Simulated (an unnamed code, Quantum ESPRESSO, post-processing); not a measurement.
# Thickness dependence of 2H-MoS2, part 5 of 8

What does each added layer of 2H-MoS2 bring in screening, and what does it do to the gap?

Quantum ESPRESSO 7.5; plane-wave DFT, PBE, GBRV ultrasoft pseudopotentials; geometry by the unnamed code with PAW datasets.

So far. Step 7 (Band structure, 1 layer: no field): Along this path the valence top lies at Γ and the conduction bottom at K. The valence levels at Γ and K lie only 0.02 eV apart, so strain, functional or spin-orbit coupling can change their order; in real monolayers of this family spin-orbit coupling lifts K. Step 13 (Electrostatic potential, 2 layers): The slope in the vacuum is 0.100 eV/Å for an applied 0.10 V/Å, as it should be.

## Step 14: Bands along a path, 2 layers: no field

n2.f0.bands.in

```
&control
  prefix = 'n2.f0.bands'
  outdir = './out'
  pseudo_dir = './pseudo'
  calculation = 'bands'
  tefield = .true.
  dipfield = .true.
/
&system
  ibrav = 0
  nat = 6
  ntyp = 2
  ecutwfc = 40
  ecutrho = 200
  occupations = 'smearing'
  smearing = 'fd'
  degauss = 0.004
  edir = 3
  emaxpos = 0.97
  eopreg = 0.04
  eamp = 0.0
  nbnd = 30
/
&electrons
  conv_thr = 1e-07
  mixing_beta = 0.4
  electron_maxstep = 120
  mixing_mode = 'local-TF'
/
ATOMIC_SPECIES
  S   32.0600  s_pbe_v1.4.uspp.F.UPF
  Mo  95.9500  mo_pbe_v1.uspp.F.UPF
CELL_PARAMETERS angstrom
  3.15168927503616 0.00000000000000 -0.00000000000000
  -1.57584463751808 2.72944297701627 0.00000000000000
  -0.00000000000000 0.00000000000000 26.82519547600000
ATOMIC_POSITIONS crystal
  S   0.333333333333 0.666666666667 0.328838143044
  Mo  0.000000000000 -0.000000000000 0.387276928276
  S   0.333333333333 0.666666666667 0.445643395770
  S   -0.000000000000 -0.000000000000 0.554356603972
  Mo  0.333333333333 0.666666666667 0.612723072623
  S   -0.000000000000 -0.000000000000 0.671161856314
K_POINTS crystal_b
4
  0.0000000000 0.0000000000 0.0000000000 12
  0.5000000000 0.0000000000 0.0000000000 12
  0.3333333333 0.3333333333 0.0000000000 12
  0.0000000000 0.0000000000 0.0000000000 1
```

The run is started by

```console
> cp -r out/n2.f0.save out/n2.f0.bands.save
> cp out/n2.f0.xml out/n2.f0.bands.xml
> OMP_NUM_THREADS=1 mpirun -n 4 pw.x -nk 4 -in n2.f0.bands.in > n2.f0.bands.out
```

The log of the run:

```text
[banner, memory and clock lines left out]
Program PWSCF v.7.5 starts

          URL

     Presently no symmetry can be used with electric field

     Atomic positions and unit cell read from directory:
     ./out/n2.f0.bands.save/

     G-vector sticks info

     bravais-lattice index     =            0
     lattice parameter (alat)  =       5.9558  a.u.
     unit-cell volume          =    1557.2449 (a.u.)^3
     number of atoms/cell      =            6
     number of atomic types    =            2
     number of electrons       =        52.00
     number of Kohn-Sham states=           30
     kinetic-energy cutoff     =      40.0000  Ry
     charge density cutoff     =     200.0000  Ry
     Exchange-correlation= SLA  PW   PBE  PBE
                           (   1   4   3   4   0   0   0)

     celldm(1)=   5.955830  celldm(2)=   0.000000  celldm(3)=   0.000000
     celldm(4)=   0.000000  celldm(5)=   0.000000  celldm(6)=   0.000000

     crystal axes: (cart. coord. in units of alat)
               a(1) = (   1.000000   0.000000  -0.000000 )
               a(2) = (  -0.500000   0.866025   0.000000 )
               a(3) = (  -0.000000   0.000000   8.511371 )

     reciprocal axes: (cart. coord. in units 2 pi/alat)
               b(1) = (  1.000000  0.577350  0.000000 )
               b(2) = ( -0.000000  1.154701 -0.000000 )
               b(3) = (  0.000000  0.000000  0.117490 )

     PseudoPot. # 1 for S  read from file:
     ./pseudo/s_pbe_v1.4.uspp.F.UPF
     Pseudo is Ultrasoft + core correction, Zval =  6.0
     Generated by new atomic code, or converted to UPF format
     Using radial grid of  907 points,  6 beta functions with:
                l(1) =   0
                l(2) =   0
                l(3) =   1
                l(4) =   1
                l(5) =   2
                l(6) =   2
     Q(r) pseudized with  8 coefficients,  rinner =    1.300   1.300   1.300
                                                       1.300   1.300

     PseudoPot. # 2 for Mo read from file:
     ./pseudo/mo_pbe_v1.uspp.F.UPF
     Pseudo is Ultrasoft + core correction, Zval = 14.0
     Generated by new atomic code, or converted to UPF format
     Using radial grid of  889 points,  6 beta functions with:
                l(1) =   0
                l(2) =   0
                l(3) =   1
                l(4) =   1
                l(5) =   2
                l(6) =   2
     Q(r) pseudized with  6 coefficients,  rinner =    1.000   1.000   1.000
                                                       1.000   1.000

     atomic species   valence    mass     pseudopotential
     S                 6.00    32.06000     S ( 1.00)
     Mo               14.00    95.95000     Mo( 1.00)

     No symmetry found

   Cartesian axes

     site n.     atom                  positions (alat units)
         1        S      tau(   1) = (  -0.0000000   0.5773503   2.7988633  )
         2        Mo     tau(   2) = (   0.0000000   0.0000000   3.2962575  )
         3        S      tau(   3) = (  -0.0000000   0.5773503   3.7930361  )
         4        S      tau(   4) = (   0.0000000   0.0000000   4.7183345  )
         5        Mo     tau(   5) = (  -0.0000000   0.5773503   5.2151132  )
         6        S      tau(   6) = (   0.0000000   0.0000000   5.7125073  )

     number of k points=    37  Fermi-Dirac smearing, width (Ry)=  0.0040
                       cart. coord. in units 2pi/alat
        k(    1) = (   0.0000000   0.0000000   0.0000000), wk =   0.0540541
        k(    2) = (   0.0416667   0.0240563   0.0000000), wk =   0.0540541
        k(    3) = (   0.0833333   0.0481125   0.0000000), wk =   0.0540541
        k(    4) = (   0.1250000   0.0721688   0.0000000), wk =   0.0540541
        k(    5) = (   0.1666667   0.0962250   0.0000000), wk =   0.0540541
        k(    6) = (   0.2083333   0.1202813   0.0000000), wk =   0.0540541
        k(    7) = (   0.2500000   0.1443376   0.0000000), wk =   0.0540541
        k(    8) = (   0.2916667   0.1683938   0.0000000), wk =   0.0540541
        k(    9) = (   0.3333333   0.1924501   0.0000000), wk =   0.0540541
        k(   10) = (   0.3750000   0.2165064   0.0000000), wk =   0.0540541
        k(   11) = (   0.4166667   0.2405626   0.0000000), wk =   0.0540541
        k(   12) = (   0.4583333   0.2646189   0.0000000), wk =   0.0540541
        k(   13) = (   0.5000000   0.2886751   0.0000000), wk =   0.0540541
        k(   14) = (   0.4861111   0.3127314   0.0000000), wk =   0.0540541
        k(   15) = (   0.4722222   0.3367877   0.0000000), wk =   0.0540541
        k(   16) = (   0.4583333   0.3608439   0.0000000), wk =   0.0540541
        k(   17) = (   0.4444444   0.3849002   0.0000000), wk =   0.0540541
        k(   18) = (   0.4305556   0.4089564   0.0000000), wk =   0.0540541
        k(   19) = (   0.4166667   0.4330127   0.0000000), wk =   0.0540541
        k(   20) = (   0.4027778   0.4570690   0.0000000), wk =   0.0540541
        k(   21) = (   0.3888889   0.4811252   0.0000000), wk =   0.0540541
        k(   22) = (   0.3750000   0.5051815   0.0000000), wk =   0.0540541
        k(   23) = (   0.3611111   0.5292377   0.0000000), wk =   0.0540541
        k(   24) = (   0.3472222   0.5532940   0.0000000), wk =   0.0540541
        k(   25) = (   0.3333333   0.5773503   0.0000000), wk =   0.0540541
        k(   26) = (   0.3055556   0.5292377   0.0000000), wk =   0.0540541
        k(   27) = (   0.2777778   0.4811252   0.0000000), wk =   0.0540541
        k(   28) = (   0.2500000   0.4330127   0.0000000), wk =   0.0540541
        k(   29) = (   0.2222222   0.3849002   0.0000000), wk =   0.0540541
        k(   30) = (   0.1944444   0.3367877   0.0000000), wk =   0.0540541
        k(   31) = (   0.1666667   0.2886751   0.0000000), wk =   0.0540541
        k(   32) = (   0.1388889   0.2405626   0.0000000), wk =   0.0540541
        k(   33) = (   0.1111111   0.1924501   0.0000000), wk =   0.0540541
        k(   34) = (   0.0833333   0.1443376   0.0000000), wk =   0.0540541
        k(   35) = (   0.0555556   0.0962250   0.0000000), wk =   0.0540541
        k(   36) = (   0.0277778   0.0481125   0.0000000), wk =   0.0540541
        k(   37) = (   0.0000000   0.0000000   0.0000000), wk =   0.0540541

     Dense  grid:    74683 G-vectors     FFT dimensions: (  27,  27, 240)

     Smooth grid:    52963 G-vectors     FFT dimensions: (  24,  24, 216)

     The potential is recalculated from file :
     ./out/n2.f0.bands.save/charge-density

     negative rho (up, down):  3.367E-03 0.000E+00

     Adding external electric field

     Computed dipole along edir(3) :
        Dipole                0.0000 Ry au,          0.0001 Debye
        Dipole field          0.0000 Ry au,

[...]
0.9685   1.0484   3.9623   3.9803   4.3989   4.5581

          k = 0.4722 0.3368 0.0000 (  6674 PWs)   bands (ev):

   -59.1978 -59.1977 -33.5582 -33.5581 -33.3096 -33.3095 -33.2556 -33.2555
   -10.6551 -10.5699 -10.4821 -10.4391  -4.3231  -4.1276  -3.4344  -3.2903
    -2.6649  -2.3025  -1.5681  -1.5660  -0.4302  -0.2381   0.3356   0.4627
     1.0479   1.1357   3.9720   3.9816   4.4070   4.5753

          k = 0.4583 0.3608 0.0000 (  6688 PWs)   bands (ev):

   -59.1974 -59.1973 -33.5535 -33.5533 -33.3089 -33.3087 -33.2652 -33.2651
   -10.6348 -10.5515 -10.4688 -10.4278  -4.2655  -4.0724  -3.4517  -3.3418
    -2.6542  -2.2933  -1.6068  -1.5491  -0.4356  -0.2149   0.0837   0.2210
     1.1123   1.2072   3.9549   3.9976   4.4305   4.6050

          k = 0.4444 0.3849 0.0000 (  6688 PWs)   bands (ev):

   -59.1969 -59.1968 -33.5469 -33.5468 -33.3079 -33.3078 -33.2781 -33.2780
   -10.6077 -10.5269 -10.4511 -10.4128  -4.1862  -3.9966  -3.4795  -3.4101
    -2.6386  -2.2802  -1.6426  -1.5248  -0.4520  -0.2040  -0.1958  -0.0445
     1.1624   1.2639   3.9251   3.9915   4.4812   4.6483

          k = 0.4306 0.4090 0.0000 (  6688 PWs)   bands (ev):

   -59.1963 -59.1962 -33.5386 -33.5385 -33.3067 -33.3066 -33.2939 -33.2938
   -10.5749 -10.4976 -10.4298 -10.3951  -4.0865  -3.9021  -3.5190  -3.4906
    -2.6171  -2.2640  -1.6663  -1.4946  -0.5569  -0.4142  -0.3687  -0.1677
     1.2057   1.3126   3.8795   3.9529   4.5608   4.7051

          k = 0.4167 0.4330 0.0000 (  6692 PWs)   bands (ev):

   -59.1957 -59.1955 -33.5288 -33.5286 -33.3120 -33.3119 -33.3054 -33.3053
   -10.5380 -10.4651 -10.4060 -10.3759  -3.9690  -3.7909  -3.5766  -3.5699
    -2.5889  -2.2468  -1.6728  -1.4642  -0.8432  -0.6699  -0.4642  -0.1818
     1.2498   1.3598   3.8169   3.8844   4.6497   4.7737

          k = 0.4028 0.4571 0.0000 (  6714 PWs)   bands (ev):

   -59.1950 -59.1948 -33.5175 -33.5173 -33.3318 -33.3317 -33.3041 -33.3040
   -10.4988 -10.4315 -10.3810 -10.3564  -3.8421  -3.6669  -3.6555  -3.6281
    -2.5540  -2.2326  -1.6623  -1.4570  -1.1227  -0.9751  -0.5006  -0.2094
     1.3003   1.4109   3.7391   3.7941   4.6493   4.8503

          k = 0.3889 0.4811 0.0000 (  6712 PWs)   bands (ev):

   -59.1943 -59.1942 -33.5050 -33.5049 -33.3524 -33.3523 -33.3028 -33.3027
   -10.4593 -10.3991 -10.3564 -10.3380  -3.7887  -3.6915  -3.6408  -3.5307
    -2.5141  -2.2298  -1.6445  -1.5762  -1.2630  -1.2602  -0.5386  -0.2550
     1.3592   1.4680   3.6505   3.6913   4.5414   4.9266

          k = 0.3750 0.5052 0.0000 (  6702 PWs)   bands (ev):

   -59.1937 -59.1936 -33.4917 -33.4916 -33.3730 -33.3729 -33.3016 -33.3015
   -10.4219 -10.3710 -10.3338 -10.3219  -3.8449  -3.7497  -3.4938  -3.3920
    -2.4734  -2.2588  -1.7946  -1.6817  -1.4512  -1.2693  -0.5724  -0.3168
     1.4239   1.5298   3.5592   3.5869   4.4434   4.9708

          k = 0.3611 0.5292 0.0000 (  6704 PWs)   bands (ev):

   -59.1932 -59.1931 -33.4783 -33.4782 -33.3923 -33.3922 -33.3007 -33.3005
   -10.3889 -10.3505 -10.3152 -10.3090  -3.8991  -3.7978  -3.3282  -3.2592
    -2.4412  -2.3609  -1.9472  -1.8499  -1.4539  -1.2657  -0.5901  -0.3899
     1.4867   1.5899   3.4766   3.4935   4.3744   4.9496

          k = 0.3472 0.5533 0.0000 (  6722 PWs)   bands (ev):

   -59.1929 -59.1928 -33.4665 -33.4663 -33.4080 -33.4079 -33.3001 -33.2999
   -10.3627 -10.3414 -10.3024 -10.3002  -3.9351  -3.8301  -3.1753  -3.1513
    -2.5187  -2.4340  -2.0059  -1.9883  -1.3973  -1.2852  -0.5791  -0.4665
     1.5348   1.6365   3.4176   3.4260   4.3354   4.9276

          k = 0.3333 0.5774 0.0000 (  6732 PWs)   bands (ev):

   -59.1928 -59.1927 -33.4611 -33.4610 -33.4148 -33.4147 -33.2998 -33.2997
   -10.3457 -10.3457 -10.2973 -10.2972  -3.9478  -3.8417  -3.1031  -3.1029
    -2.6052  -2.4444  -2.0247  -2.0246  -1.3335  -1.3335  -0.5352  -0.5351
     1.5537   1.6550   3.3982   3.3983   4.3235   4.9209

          k = 0.3056 0.5292 0.0000 (  6722 PWs)   bands (ev):

   -59.1933 -59.1932 -33.4748 -33.4747 -33.3947 -33.3946 -33.3009 -33.3007
   -10.3989 -10.3540 -10.3190 -10.3098  -3.8931  -3.7897  -3.3189  -3.2349
    -2.3461  -2.3396  -2.0436  -1.8918  -1.4800  -1.2590  -0.5790  -0.3721
     1.4729   1.5720   3.4753   3.5087   4.3579   4.9315

          k = 0.2778 0.4811 0.0000 (  6700 PWs)   bands (ev):

   -59.1951 -59.1949 -33.4879 -33.4877 -33.3610 -33.3609 -33.3043 -33.3042
   -10.5196 -10.4425 -10.3824 -10.3453  -3.7335  -3.6265  -3.5456  -3.4285
    -2.1878  -2.0997  -1.9108  -1.6408  -1.6079  -1.2938  -0.4351  -0.1606
     1.2786   1.3646   3.6290   3.7560   4.4138   4.8102

          k = 0.2500 0.4330 0.0000 (  6706 PWs)   bands (ev):

   -59.1981 -59.1980 -33.4869 -33.4868 -33.3259 -33.3258 -33.3103 -33.3102
   -10.7125 -10.6089 -10.4818 -10.4093  -3.6967  -3.5259  -3.4191  -3.3489
    -2.1764  -2.0903  -1.7758  -1.4743  -1.3959  -1.2155  -0.1822   0.0576
     1.0719   1.1326   3.6625   3.9854   4.4025   4.5680

          k = 0.2222 0.3849 0.0000 (  6668 PWs)   bands (ev):

   -59.2025 -59.2023 -33.4698 -33.4697 -33.3189 -33.3187 -33.2920 -33.2918
   -10.9671 -10.8406 -10.6070 -10.4984  -3.6990  -3.4999  -3.0500  -2.9763
    -2.2583  -2.0712  -1.8446  -1.4903  -0.9652  -0.9030   0.0993   0.2549
     0.9173   0.9467   3.5126   4.0016   4.3129   4.3533

          k = 0.1944 0.3368 0.0000 (  6650 PWs)   bands (ev):

   -59.2079 -59.2078 -33.4374 -33.4372 -33.3295 -33.3294 -33.2605 -33.2604
   -11.2616 -11.1168 -10.7472 -10.6042  -3.6449  -3.3803  -2.6346  -2.5364
    -2.2941  -2.1071  -1.8751  -1.4843  -0.5823  -0.5773   0.3677   0.4119
     0.8272   0.8283   3.3529   3.8219   4.1941   4.3024

          k = 0.1667 0.2887 0.0000 (  6642 PWs)   bands (ev):

   -59.2141 -59.2140 -33.3924 -33.3923 -33.3417 -33.3416 -33.2324 -33.2323
   -11.5707 -11.4125 -10.8917 -10.7171  -3.6208  -3.2356  -2.3797  -2.2343
    -2.1338  -1.9804  -1.7422  -1.3978  -0.3390  -0.3368   0.5154   0.5984
     0.8027   0.8186   3.3234   3.7487   4.0869   4.2361

          k = 0.1389 0.2406 0.0000 (  6632 PWs)   bands (ev):

   -59.2206 -59.2205 -33.3545 -33.3543 -33.3394 -33.3393 -33.2083 -33.2081
   -11.8710 -11.7036 -11.0308 -10.8283  -3.7084  -3.1921  -2.2019  -2.1543
    -1.9125  -1.5572  -1.3415  -1.1678  -0.3217  -0.3057   0.5543   0.7645
     0.9393   0.9662   3.4419   3.8236   4.0576   4.1468

          k = 0.1111 0.1925 0.0000 (  6624 PWs)   bands (ev):

   -59.2269 -59.2268 -33.3668 -33.3667 -33.2840 -33.2839 -33.1884 -33.1883
   -12.1426 -11.9694 -11.1562 -10.9301  -3.8905  -3.3089  -1.9191  -1.9177
    -1.6907  -1.2041  -0.8619  -0.7816  -0.4676  -0.4524   0.5305   0.8433
     1.1223   1.2945   3.6676   3.9668   4.1019   4.1466

          k = 0.0833 0.1443 0.0000 (  6596 PWs)   bands (ev):

   -59.2325 -59.2324 -33.3778 -33.3776 -33.2323 -33.2322 -33.1730 -33.1728
   -12.3698 -12.1933 -11.2610 -11.0160  -4.0968  -3.4940  -1.5936  -1.5846
    -1.4311  -0.8645  -0.6632  -0.6475  -0.4270  -0.3810   0.4572   0.8380
     1.2603   1.6400   3.9713   4.1204   4.1479   4.3066

          k = 0.0556 0.0962 0.0000 (  6582 PWs)   bands (ev):

   -59.2369 -59.2368 -33.3864 -33.3862 -33.1902 -33.1901 -33.1620 -33.1618
   -12.5406 -12.3623 -11.3397 -11.0811  -4.2739  -3.6650  -1.2803  -1.2700
    -1.1565  -0.8259  -0.8151  -0.5003  -0.1080  -0.0720   0.3486   0.7388
     1.3272   1.9120   4.2610   4.2850   4.3165   4.4239

          k = 0.0278 0.0481 0.0000 (  6576 PWs)   bands (ev):

   -59.2397 -59.2396 -33.3918 -33.3917 -33.1628 -33.1626 -33.1554 -33.1553
   -12.6466 -12.4675 -11.3885 -11.1216  -4.3910  -3.7807  -1.0537  -1.0443
    -0.9338  -0.9242  -0.9201  -0.1296   0.0820   0.1133   0.2318   0.5434
     1.3473   2.0707   4.3911   4.3946   4.4854   4.5194

          k = 0.0000 0.0000 0.0000 (  6517 PWs)   bands (ev):

   -59.2406 -59.2405 -33.3937 -33.3936 -33.1532 -33.1532 -33.1531 -33.1531
   -12.6824 -12.5032 -11.4050 -11.1354  -4.4317  -3.8212  -0.9706  -0.9706
    -0.9618  -0.9618  -0.8183   0.1437   0.1437   0.1739   0.1739   0.3318
     1.3500   2.1201   4.4310   4.4310   4.4550   4.4550

     XML data file, pseudopotentials, collected wavefunctions

```

Numbers from this step:

- dipole along the normal: 2.08e-5 e·Å
- valence top, on the run's zero: 2.120 eV
- conduction bottom, on the run's zero: 3.323 eV
- gap by band count: 1.203 eV

Band numbers count within the set of bands kept for display. The electronic bands at the labelled points (eV, zero at the highest filled level of the SCF mesh; v1 is the highest filled band, c1 the lowest empty one):

```
point     v4     v3     v2     v1    c1    c2    c3    c4
    Γ  -1.95  -1.79  -0.77   0.00  2.31  2.31  2.34  2.34
    M  -1.49  -1.36  -1.20  -1.13  1.83  1.86  2.28  2.43
    K  -2.65  -2.65  -0.57  -0.46  1.28  1.28  2.20  2.80
    Γ  -1.95  -1.79  -0.77   0.00  2.31  2.31  2.34  2.34
```

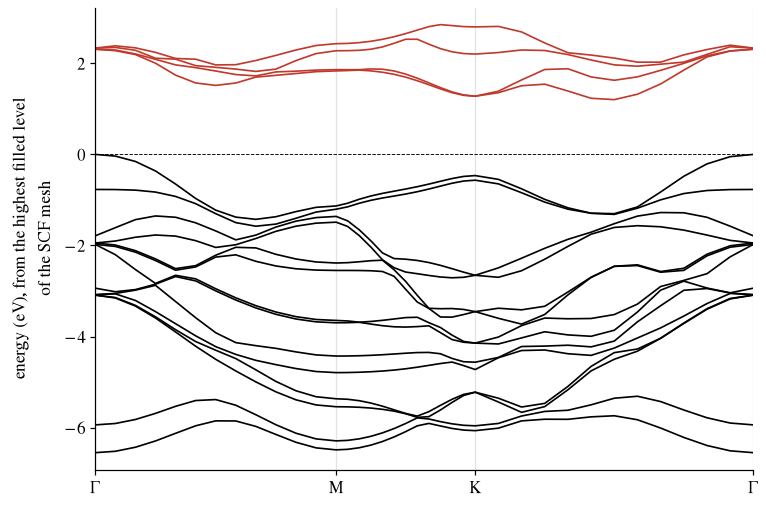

Electronic bands along the path; lines of filled and empty bands in two colours.

Along this path the valence top lies at Γ and the conduction bottom between K and Γ.

## Step 15: Polarisability from the dipole between 0 and 0.1 V/A, 2 layers

Read from the output:

- polarisability a cell: 7.057 Å³
- sheet polarisability 4πα/A: 10.31 Å

The change of the potential energy, second field less first by z:

```
z (Å)  change of the potential energy, second field less first (eV)
    0                                                        -0.412
    2                                                        -0.624
    4                                                        -0.424
    6                                                        -0.225
    8                                                       -0.0654
   10                                                       -0.0448
   12                                                       -0.0364
   14                                                        0.0223
   16                                                        0.0412
   18                                                        0.0506
   20                                                         0.149
   22                                                         0.345
   24                                                         0.545
   26                                                         0.723
```

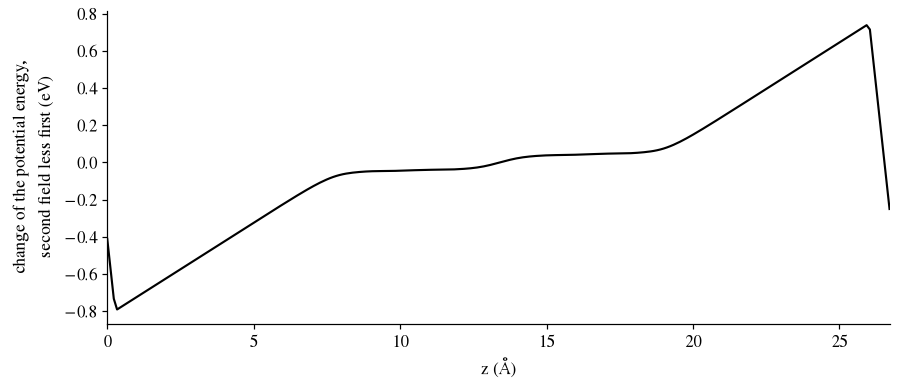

Change of the potential energy, second field less first against z.

[end of part 5 of 8]

[Logs are printed without paths, hosts, clocks, repeated set-up lines and the standing remarks that a program may print on its own settings, such as how far it seeks lower states.]

[Hosts, paths, dates, database ids (printed as entryN), source tags and the programs' standing remarks are cut or masked in the printed files.]

[Maps of the electrostatic potential energy from the unnamed code leave out the sawtooth potential of an applied field or a dipole correction, so their vacuum need not be flat; planar profiles and work functions include it.]
